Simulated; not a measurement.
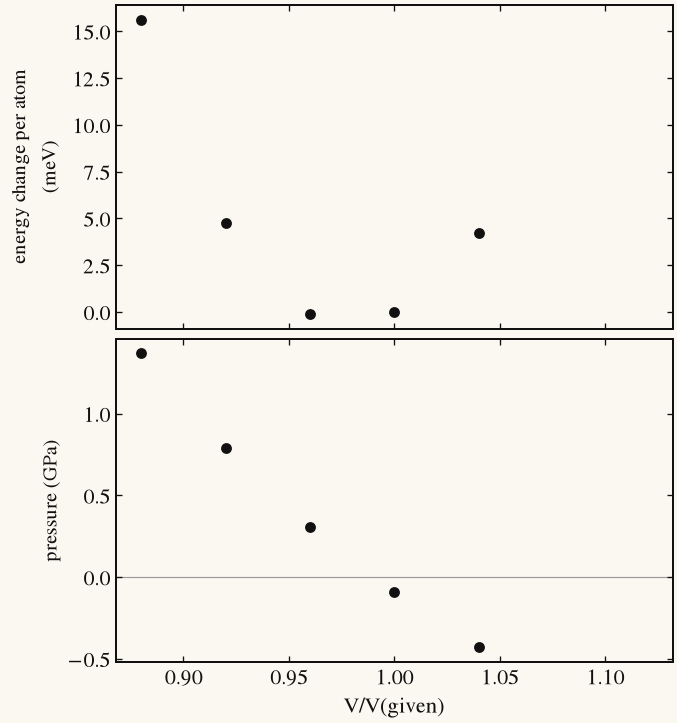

The plot gives the computed energy change per atom and pressure against V/V(given) for Ca, space group Pm-3m (No. 221).

The given structure:
```cif
data_structure
_symmetry_space_group_name_H-M 'P 1'
_symmetry_Int_Tables_number 1
_cell_length_a 3.6120
_cell_length_b 3.6120
_cell_length_c 3.6120
_cell_angle_alpha 90.000
_cell_angle_beta 90.000
_cell_angle_gamma 90.000
_cell_volume 47.12
loop_
_atom_site_label
_atom_site_type_symbol
_atom_site_fract_x
_atom_site_fract_y
_atom_site_fract_z
_atom_site_occupancy
Ca1 Ca 0.00000 0.00000 0.00000 1
```

How it was computed, with an electronic-structure code: plane-wave DFT, scalar-relativistic PAW made under PBE with cores redone for the functional, no dispersion; the given relaxed cell is scaled uniformly, energy at zero smearing counts from the unscaled cell, pressure at the given Fermi-Dirac smearing is positive in compression. Level: RPBE, no spin polarisation.

- wave cutoff: 420 eV
- smearing width: 0.1 eV
- k mesh: 10×10×10

V(given) is 47.12 Å³/atom.

The points at V/V(given) 1.08 and 1.12 are left out of the plot. What values does the calculation give there?

```json
{"V/V(given)": "1.08", "energy change per atom (meV)": "11.89", "pressure (GPa)": "-0.71"}
{"V/V(given)": "1.12", "energy change per atom (meV)": "22.55", "pressure (GPa)": "-0.96"}
```

Timing: 7 timed runs behind this (RPBE equation of state) took 0.35 to 0.63 s of wall time each (median 0.46 s), on 2 threads of Intel Xeon 6975P-C (Granite Rapids). The hosts were shared, and the program was a development build.
